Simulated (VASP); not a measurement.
## ZnSe(110): relaxation, ionisation energy and affinity

Aim: ionisation energy and electron affinity of ZnSe(110), from a slab and a bulk run lined up through core potentials.

Method: r2SCAN; plane waves and PAW (Zn, Se), in VASP 6.6.1.

## 1. The starting structure

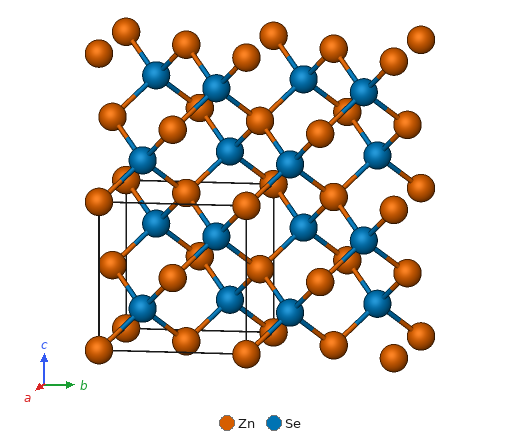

The starting structure, seen slightly off an axis (zinc orange, selenium blue). 1×2×2 cells are drawn. This picture shows the conventional cell, with its axes. Bonds to atoms that aren't drawn are left out. Some periodic images of atoms are drawn too.

As a file:

```xyz
2
Lattice="0.0000 2.8350 2.8350 2.8350 0.0000 2.8350 2.8350 2.8350 0.0000" Properties=species:S:1:pos:R:3 pbc="T T T"
Zn    0.0000    0.0000    0.0000
Se    1.4175    1.4175    1.4175
```

## 2. Relaxing the bulk crystal

The later steps need the crystal at this functional's own lattice; a raised cutoff keeps the stress reliable while the cell changes.

Contents of INCAR:

```
SYSTEM = ZnSe
PREC = Accurate
ENCUT = 360
EDIFF = 1E-06
NELM = 120
ISMEAR = 0
SIGMA = 0.03
LREAL = .FALSE.
ALGO = Normal
METAGGA = R2SCAN
LASPH = .TRUE.
NBANDS = 15
LORBIT = 11
LWAVE = .FALSE.
LCHARG = .FALSE.
KPAR = 4
IBRION = 2
NSW = 40
ISIF = 3
EDIFFG = -0.02
POTIM = 0.4
```

Contents of POSCAR:

```
ZnSe
1.0
    0.0000000000      2.8350000000      2.8350000000
    2.8350000000      0.0000000000      2.8350000000
    2.8350000000      2.8350000000      0.0000000000
Zn Se
1 1
Direct
    0.0000000000      0.0000000000      0.0000000000
    0.2500000000      0.2500000000      0.2500000000
```

Contents of KPOINTS:

```
Automatic mesh
0
Gamma
6 6 6
0 0 0
```

Potentials, in the order of the species: Zn and Se (PBE family, release 64).

Command:

```bash
mpirun -np 4 vasp_std
```

Output:

```text
[banner, memory and clock lines left out]
running    4 mpi-ranks, on    1 nodes
 distrk:  each k-point on    1 cores,    4 groups
 distr:  one band on    1 cores,    1 groups

 POSCAR found type information on POSCAR ZnSe
 POSCAR found :  2 types and       2 ions
|                                                                             |
|               ----> ADVICE to this user running VASP <----                  |
|                                                                             |
|     You enforced a specific xc type in the INCAR file but a different       |
|     [... a line on the potential file left out ...]
|     I HOPE YOU KNOW WHAT YOU ARE DOING!                                     |
|                                                                             |

 LDA part: xc-table for (None), standard interpolation
 POSCAR, INCAR and KPOINTS ok, starting setup
 FFT: planning ... GRIDC
 FFT: planning ... GRID_SOFT
 FFT: planning ... GRID
 WAVECAR not read
 entering main loop
       N       E                     dE             d eps       ncg     rms          rms(c)
DAV:   1     0.543568038585E+02    0.54357E+02   -0.72995E+03   480   0.109E+03
DAV:   2    -0.233111938731E+02   -0.77668E+02   -0.74276E+02   536   0.223E+02
DAV:   3    -0.276452399114E+02   -0.43340E+01   -0.43223E+01   564   0.569E+01
DAV:   4    -0.276744708646E+02   -0.29231E-01   -0.29229E-01   585   0.507E+00
DAV:   5    -0.276746019973E+02   -0.13113E-03   -0.13113E-03   599   0.302E-01    0.504E+00
DAV:   6    -0.249078914543E+02    0.27667E+01   -0.13699E+00   536   0.334E+01    0.471E+00
DAV:   7    -0.248778518728E+02    0.30040E-01   -0.30070E-01   578   0.897E+00    0.221E+00
DAV:   8    -0.248915336675E+02   -0.13682E-01   -0.34526E-02   557   0.175E+00    0.535E-01
DAV:   9    -0.248933025198E+02   -0.17689E-02   -0.43499E-03   599   0.151E+00    0.881E-02
DAV:  10    -0.248934188838E+02   -0.11636E-03   -0.92195E-04   580   0.431E-01    0.543E-02
DAV:  11    -0.248933955080E+02    0.23376E-04   -0.35233E-04   634   0.414E-01    0.424E-02
DAV:  12    -0.248933831471E+02    0.12361E-04   -0.10120E-04   585   0.244E-01    0.771E-03
DAV:  13    -0.248933902979E+02   -0.71508E-05   -0.11364E-05   613   0.648E-02    0.438E-03
DAV:  14    -0.248933892291E+02    0.10688E-05   -0.25299E-06   417   0.294E-02    0.765E-04
DAV:  15    -0.248933902451E+02   -0.10160E-05   -0.13285E-07   247   0.755E-03    0.289E-04
DAV:  16    -0.248933900713E+02    0.17375E-06   -0.62373E-08   240   0.414E-03
   1 F= -.24893390E+02 E0= -.24893390E+02  d E =-.248934E+02
 curvature:   0.00 expect dE= 0.000E+00 dE for cont linesearch  0.000E+00
 trial: gam= 0.00000 g(F)=  0.976E-45 g(S)=  0.792E-03 ort = 0.000E+00 (trialstep = 0.100E+01)
 search vector abs. value=  0.792E-03
 bond charge predicted
       N       E                     dE             d eps       ncg     rms          rms(c)
DAV:   1    -0.249018889010E+02   -0.84987E-02   -0.96284E-02   585   0.625E+00    0.652E-01
DAV:   3    -0.248941952604E+02    0.80482E-03   -0.57843E-04   501   0.190E-01    0.120E-01
DAV:   4    -0.248939193981E+02    0.27586E-03   -0.13540E-04   601   0.113E-01    0.413E-02
DAV:   5    -0.248938860143E+02    0.33384E-04   -0.35999E-05   705   0.774E-02    0.741E-03
DAV:   6    -0.248938830684E+02    0.29459E-05   -0.79301E-06   508   0.292E-02    0.325E-03
DAV:   7    -0.248938849926E+02   -0.19242E-05   -0.43974E-07   240   0.627E-03    0.161E-03
DAV:   8    -0.248938847578E+02    0.23480E-06   -0.86511E-08   240   0.376E-03
   2 F= -.24893885E+02 E0= -.24893885E+02  d E =-.494686E-03
 trial-energy change:   -0.000495  1 .order   -0.000367   -0.000792    0.000058
 step:   0.9635(harm=  0.9319)  dis= 0.00000  next Energy=   -24.893886 (dE=-0.496E-03)
 reached required accuracy - stopping structural energy minimisation
```

Run time: 31 s. Hardware: 4 MPI ranks of Intel Xeon Platinum 8488C (Sapphire Rapids), shared host; peak memory 0.57 GiB.

Lines that name or quote the potential files are left out of all logs, and their timing lines are given in words.

Parts of OUTCAR (step 2):

```text
ion  position               nearest neighbor table
   1  0.000  0.000  0.000-   2 2.46   2 2.46   2 2.46   2 2.46
   2  0.250  0.250  0.250-   1 2.46   1 2.46   1 2.46   1 2.46

  LATTYP: Found a face centered cubic cell.
 ALAT       =     5.6700000000

 Subroutine GETGRP returns: Found 24 space group operations
 (whereof 24 operations were pure point group operations)

The static configuration has the point symmetry T_d .

 Found     16 irreducible k-points:

   k-points           NKPTS =     16   k-points in BZ     NKDIM =     16   number of bands    NBANDS=     15

   dimension x,y,z NGX =    28 NGY =   28 NGZ =   28
   dimension x,y,z NGXF=    56 NGYF=   56 NGZF=   56

   ENCUT  =  360.0 eV  26.46 Ry    5.14 a.u.   6.20  6.20  6.20*2*pi/ulx,y,z

   NELECT =      18.0000    total number of electrons

 k-points in reciprocal lattice and weights: Automatic mesh
   0.00000000  0.00000000  0.00000000       0.005
   0.16666667  0.00000000  0.00000000       0.037
   0.33333333  0.00000000  0.00000000       0.037
   0.50000000  0.00000000  0.00000000       0.019
   0.16666667  0.16666667  0.00000000       0.028
   0.33333333  0.16666667  0.00000000       0.111
   0.50000000  0.16666667  0.00000000       0.111
  -0.33333333  0.16666667  0.00000000       0.111
  -0.16666667  0.16666667  0.00000000       0.056
[...]
-0.33333333  0.33333333  0.16666667       0.111
  -0.33333333  0.50000000  0.16666667       0.056

 average (electrostatic) potential at core
       1 -42.6084       2 -60.3738

 E-fermi :   1.4788

 k-point     1 :       0.0000    0.0000    0.0000
  band No.  band energies     occupation
    ...
      5      -4.9387      2.00000
      6      -4.9387      2.00000
      7       1.3500      2.00000
      8       1.3500      2.00000
      9       1.3500      2.00000
     10       3.2365      0.00000
     11       7.6587      0.00000
     12       7.6589      0.00000
     13       7.6589      0.00000
     14      11.9580      0.00000
    ...

 k-point     2 :       0.1667    0.0000    0.0000
  band No.  band energies     occupation
    ...
      5      -4.9404      2.00000
      6      -4.9404      2.00000
      7      -0.5118      2.00000
      8       1.0923      2.00000
      9       1.0923      2.00000
     10       4.4400      0.00000
     11       7.7276      0.00000
     12       8.0741      0.00000
     13       8.0743      0.00000
     14      12.3682      0.00000
    ...

 k-point     3 :       0.3333    0.0000    0.0000
  band No.  band energies     occupation
    ...
      5      -4.9323      2.00000
      6      -4.9323      2.00000
      7      -2.7577      2.00000
      8       0.6523      2.00000
      9       0.6523      2.00000
     10       4.5566      0.00000
     11       8.3269      0.00000
     12       8.3271      0.00000
     13       9.4850      0.00000
     14      12.3947      0.00000
    ...

  Total        0.0085470      0.0085470      0.0085470     -0.0000000      0.0000000     -0.0000000
  in kB        0.3025373      0.3025373      0.3025373     -0.0000000      0.0000000     -0.0000000
  external PRESSURE =       0.3025373 kB  Pullay stress =       0.0000000 kB

  energy-cutoff  :      360.00
  volume of cell :       45.26
      direct lattice vectors                 reciprocal lattice vectors
     0.000000000  2.828600253  2.828600253    -0.176765875  0.176765875  0.176765875
     2.828600253  0.000000000  2.828600253     0.176765875 -0.176765875  0.176765875
     2.828600253  2.828600253  0.000000000     0.176765875  0.176765875 -0.176765875

 POSITION                                       TOTAL-FORCE (eV/Angst)
 -----------------------------------------------------------------------------------
      2.82860      2.82860      0.00000         0.000000      0.000000      0.000000
      1.41430      1.41430      1.41430        -0.000000     -0.000000     -0.000000
 -----------------------------------------------------------------------------------
    total drift:                                0.000006      0.000006      0.000006

  FREE ENERGIE OF THE ION-ELECTRON SYSTEM (eV)
  ---------------------------------------------------
  free  energy   TOTEN  =       -24.8938847578 eV

  energy  without entropy=      -24.8938847578  energy(sigma->0) =      -24.89388476

 reached required accuracy - stopping structural energy minimisation

 total charge
# of ion       s       p       d       tot
------------------------------------------
    1        0.512   0.448   9.800  10.760
    2        1.430   2.487   0.030   3.947
--------------------------------------------------
tot          1.942   2.935   9.830  14.707

[... 3 further parts left out ...]
```

CONTCAR:

```
ZnSe
   1.00000000000000
     0.0000000000000000    2.8286002531116585    2.8286002531116585
     2.8286002531116585    0.0000000000000000    2.8286002531116585
     2.8286002531116585    2.8286002531116585    0.0000000000000000
  Zn              Se
     1     1
Direct
     0.0000000000000000    0.0000000000000000    1.0000000000000000
     0.2500000000000000    0.2500000000000000    0.2500000000000000
```

The PAW data sets were made with PBE, which is usual practice but a small mismatch for other functionals. The run keeps the 24 symmetry operations of its start, so it cannot find a distortion of lower symmetry.

The steps of the relaxation:

| step | energy less that of the first step (eV) | largest force (eV/Å) | pressure (GPa) | volume (Å³) |
| --- | --- | --- | --- | --- |
| 1 | 0.0000 | 0.0000 | -0.41 | 45.57 |
| 2 | -0.0005 | 0.0000 | 0.03 | 45.26 |

| conventional cell, symmetrised | before | after | change |
| --- | --- | --- | --- |
| a (Å) | 5.670 | 5.657 | -0.2 % |
| b (Å) | 5.670 | 5.657 | -0.2 % |
| c (Å) | 5.670 | 5.657 | -0.2 % |
| volume (Å³/atom) | 22.79 | 22.63 | -0.7 % |

Final coordinates:

```xyz
2
Lattice="0.0000 2.8286 2.8286 2.8286 0.0000 2.8286 2.8286 2.8286 0.0000" Properties=species:S:1:pos:R:3 pbc="T T T"
Zn    0.0000    0.0000    0.0000
Se    1.4143    1.4143    1.4143
```

Numbers from this step:

```yaml
electronic_cycles: 24
electrons: 18
free_energy_toten: -24.89 eV
fermi_energy: 1.479 eV
```

The run ended after 2 ionic steps, 0.000 eV below its first step, once forces and stress met EDIFFG = -0.02.

## 3. Band edges of the bulk

A static bulk run at the slab's cutoff gives the band edges and the core potentials that tie them to the slab.

Contents of INCAR:

```
SYSTEM = ZnSe
PREC = Normal
ENCUT = 320
EDIFF = 1E-06
NELM = 120
ISMEAR = 0
SIGMA = 0.03
LREAL = .FALSE.
ALGO = Normal
METAGGA = R2SCAN
LASPH = .TRUE.
NBANDS = 15
LORBIT = 11
LWAVE = .FALSE.
LCHARG = .FALSE.
KPAR = 4
```

Contents of POSCAR:

```
ZnSe
1.0
    0.0000000000      2.8286002531      2.8286002531
    2.8286002531      0.0000000000      2.8286002531
    2.8286002531      2.8286002531      0.0000000000
Zn Se
1 1
Direct
    0.0000000000      0.0000000000      0.0000000000
    0.2500000000      0.2500000000      0.2500000000
```

Contents of KPOINTS:

```
Automatic mesh
0
Gamma
13 13 13
0 0 0
```

Command:

```bash
mpirun -np 4 vasp_std
```

Output:

```text
[banner, memory and clock lines left out]
running    4 mpi-ranks, on    1 nodes
 distrk:  each k-point on    1 cores,    4 groups
 distr:  one band on    1 cores,    1 groups

 POSCAR found type information on POSCAR ZnSe
 POSCAR found :  2 types and       2 ions
 [... a notice as in an earlier step ...]

 LDA part: xc-table for (None), standard interpolation
 POSCAR, INCAR and KPOINTS ok, starting setup
 FFT: planning ... GRIDC
 FFT: planning ... GRID_SOFT
 FFT: planning ... GRID
 WAVECAR not read
 entering main loop
       N       E                     dE             d eps       ncg     rms          rms(c)
DAV:   1     0.500137162863E+02    0.50014E+02   -0.68687E+03  2528   0.993E+02
DAV:   2    -0.237565977661E+02   -0.73770E+02   -0.70110E+02  2933   0.213E+02
DAV:   3    -0.276484585894E+02   -0.38919E+01   -0.38829E+01  3073   0.530E+01
DAV:   4    -0.276722634174E+02   -0.23805E-01   -0.23803E-01  3017   0.457E+00
DAV:   5    -0.276723651011E+02   -0.10168E-03   -0.10168E-03  3206   0.261E-01    0.512E+00
DAV:   6    -0.249124457265E+02    0.27599E+01   -0.13454E+00  2786   0.327E+01    0.474E+00
DAV:   7    -0.248817171935E+02    0.30729E-01   -0.29251E-01  3087   0.872E+00    0.223E+00
DAV:   8    -0.248948784555E+02   -0.13161E-01   -0.33708E-02  2947   0.169E+00    0.531E-01
DAV:   9    -0.248964544829E+02   -0.15760E-02   -0.43938E-03  3241   0.153E+00    0.883E-02
DAV:  10    -0.248965571707E+02   -0.10269E-03   -0.88544E-04  3029   0.421E-01    0.546E-02
DAV:  11    -0.248965334038E+02    0.23767E-04   -0.34325E-04  3346   0.410E-01    0.419E-02
DAV:  12    -0.248965199577E+02    0.13446E-04   -0.96427E-05  3073   0.237E-01    0.797E-03
DAV:  13    -0.248965270644E+02   -0.71067E-05   -0.11410E-05  3283   0.637E-02    0.415E-03
DAV:  14    -0.248965262714E+02    0.79300E-06   -0.25060E-06  2184   0.288E-02
   1 F= -.24896526E+02 E0= -.24896526E+02  d E =-.771132E-26
```

The job ended after 14 s (4 MPI ranks; peak memory 0.54 GiB; 53 s of CPU time).

OUTCAR, selected parts (step 3):

```text
  LATTYP: Found a face centered cubic cell.
 ALAT       =     5.6572005062

The static configuration has the point symmetry T_d .

 Found     84 irreducible k-points:

   k-points           NKPTS =     84   k-points in BZ     NKDIM =     84   number of bands    NBANDS=     15

   dimension x,y,z NGX =    18 NGY =   18 NGZ =   18
   dimension x,y,z NGXF=    36 NGYF=   36 NGZF=   36

   ENCUT  =  320.0 eV  23.52 Ry    4.85 a.u.   5.83  5.83  5.83*2*pi/ulx,y,z

   NELECT =      18.0000    total number of electrons

 E-fermi :   1.5616

 k-point     1 :       0.0000    0.0000    0.0000
  band No.  band energies     occupation
    ...
      5      -4.9191      2.00000
      6      -4.9191      2.00000
      7       1.3506      2.00000
      8       1.3506      2.00000
      9       1.3507      2.00000
     10       3.2346      0.00000
     11       7.6589      0.00000
     12       7.6589      0.00000
     13       7.6594      0.00000
     14      11.9582      0.00000
    ...

 k-point     2 :       0.0769    0.0000    0.0000
  band No.  band energies     occupation
    ...
      5      -4.9196      2.00000
      6      -4.9196      2.00000
      7       0.7508      2.00000
      8       1.2887      2.00000
      9       1.2888      2.00000
     10       3.7197      0.00000
     11       7.5941      0.00000
     12       7.7676      0.00000
     13       7.7680      0.00000
     14      12.3652      0.00000
    ...

  Total        0.0477850      0.0477850      0.0477850      0.0000000      0.0000000      0.0000000
  in kB        1.6914442      1.6914442      1.6914442      0.0000000      0.0000000      0.0000000
  external PRESSURE =       1.6914442 kB  Pullay stress =       0.0000000 kB

  energy-cutoff  :      320.00
  volume of cell :       45.26
      direct lattice vectors                 reciprocal lattice vectors
     0.000000000  2.828600253  2.828600253    -0.176765875  0.176765875  0.176765875
     2.828600253  0.000000000  2.828600253     0.176765875 -0.176765875  0.176765875
     2.828600253  2.828600253  0.000000000     0.176765875  0.176765875 -0.176765875

 POSITION                                       TOTAL-FORCE (eV/Angst)
 -----------------------------------------------------------------------------------
      0.00000      0.00000      0.00000         0.000000      0.000000      0.000000
      1.41430      1.41430      1.41430        -0.000000     -0.000000     -0.000000
 -----------------------------------------------------------------------------------
    total drift:                               -0.000054     -0.000054     -0.000052

  FREE ENERGIE OF THE ION-ELECTRON SYSTEM (eV)
  ---------------------------------------------------
  free  energy   TOTEN  =       -24.8965262714 eV

  energy  without entropy=      -24.8965262714  energy(sigma->0) =      -24.89652627

 total charge
# of ion       s       p       d       tot
------------------------------------------
    1        0.513   0.448   9.795  10.756
    2        1.431   2.483   0.031   3.944
--------------------------------------------------
tot          1.944   2.931   9.825  14.700

[... 1 part as in an earlier step ...]

[... 7 further parts left out ...]
```

The gap is read on the k-mesh alone, so it is an upper bound where the band edges lie off the mesh.

This step gave:

| Item | Value |
| --- | --- |
| electronic cycles | 14 |
| free energy (TOTEN) | -24.90 eV |
| Fermi energy | 1.562 eV |
| metallic | no |
| gap on the k-mesh | 1.884 eV |
| least direct gap on the k-mesh | 1.884 eV |

(Part 1 of 3 ends here.)

[Lines on the potential files, build, host, timing and source positions are cut from VASP's logs without a mark.]

[Logs are printed without paths, hosts, clocks, repeated set-up lines and the standing remarks that a program may print on its own settings, such as how far it seeks lower states.]

[Hosts, paths, dates, database ids (printed as entryN), source tags and the programs' standing remarks are cut or masked in the printed files.]

[Runs that stopped without an error message from VASP are left out.]

[In band tables of VASP the shares of atoms and orbitals are scaled to a sum of 1 inside the atoms' spheres.]
